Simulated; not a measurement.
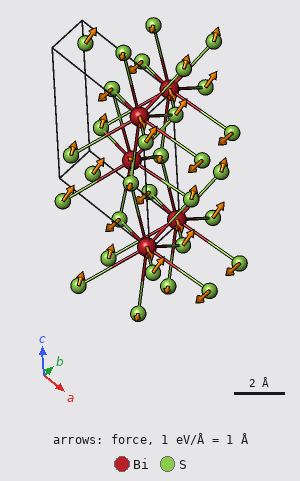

Starting geometry of crystalline BiS2 (built on the SiO2-122 type type) with the computed forces as orange arrows. Style: ball-and-stick. Shown: the cell of the calculation, slightly off an axis.

Case: shaken.

Level of theory: DFT, PBEsol, plane waves, PAW.

Input file:
```yaml
crystal:
  lattice:
    - [-3.5431000119, 3.5261184948, 2.7688974875]
    - [3.5165603807, -3.5641733144, 2.7841565516]
    - [3.5652014975, 3.5862748, -2.8193248807]
  atoms:
    - { symbol: Bi, position: [-0.0302943994, -0.0020865645, 0.0037709445] }
    - { symbol: Bi, position: [0.7601819674, 0.2501746907, 0.4998595979] }
    - { symbol: S, position: [0.3722827336, 0.388194305, 0.5079604384] }
    - { symbol: S, position: [1.1673136234, 0.6042589268, 0.9983020721] }
    - { symbol: S, position: [0.6151074583, 0.1454158963, -0.0092172731] }
    - { symbol: S, position: [0.8816086332, -0.1557122367, 0.4767213844] }
kpoints:
  mp_grid: { grid: [4, 4, 4] }
hamiltonian:
  xc: pbesol
scf:
  occupations: { method: fermi_dirac, width: 0.05 }
relax:
  f_tol: 0.01
  cell: {}
  max_steps: 120
```

Command:
```bash
dft run input.yaml --threads 2 --pin off --max-ram 2211MiB --backend cpu --events-out ev --progress --plain --runs-dir out
```

### Is this structure relaxed? If not, where do the atoms go?

It isn't relaxed: the largest force vector, on S5, is 0.92 eV/Å. The final displacements have little in common with the starting forces (cosine between the two patterns −0.09). Bi2 moves most relative to the cell: 0.82 Å along [1 1 0]. By element the largest moves are Bi 0.82 Å, S 0.60 Å. The drawn cell changes as follows: a 5.714 → 5.823 Å (+1.9 %), b 5.729 → 5.824 Å (+1.7 %), c 5.790 → 5.888 Å (+1.7 %), α 104.1° → 99.1°, β 103.6° → 101.6°, γ 121.9° → 129.6°; the volume changes by −0.2 %. Some distances before and after: Bi2–S4 4.362 → 3.166 Å, Bi2–S5 4.253 → 3.167 Å, Bi2–S4 (another image) 3.234 → 4.141 Å, Bi2–S5 (another image) 3.247 → 4.141 Å. Bond angles that change, for instance: S3–Bi2–S6 98.1° → 135.2°, S4–Bi1–S4 142.5° → 174.2°, Bi1–S4–Bi1 142.5° → 174.2°. The space group (tolerance 0.01 Å) goes from P1 (No. 1) to C2/c (No. 15). Over 17 accepted moves (19 points after the start) the energy falls by 144 meV per atom. The largest force component goes from 0.85 to 0.0026 eV/Å. Pressure: 1.99 GPa at the start and 0.00 GPa at the end. The line search rejected the trial step at point 5 of the run, counted from 0. At 1 point the geometry stayed and the basis and grid were re-selected for the new cell (energy shift of 0.1 meV per atom at most each time). The run took 2.6 min on 2 threads of Intel(R) Xeon(R) Processor @ 2.70GHz, with other jobs on the host, peak memory 0.47 GiB.
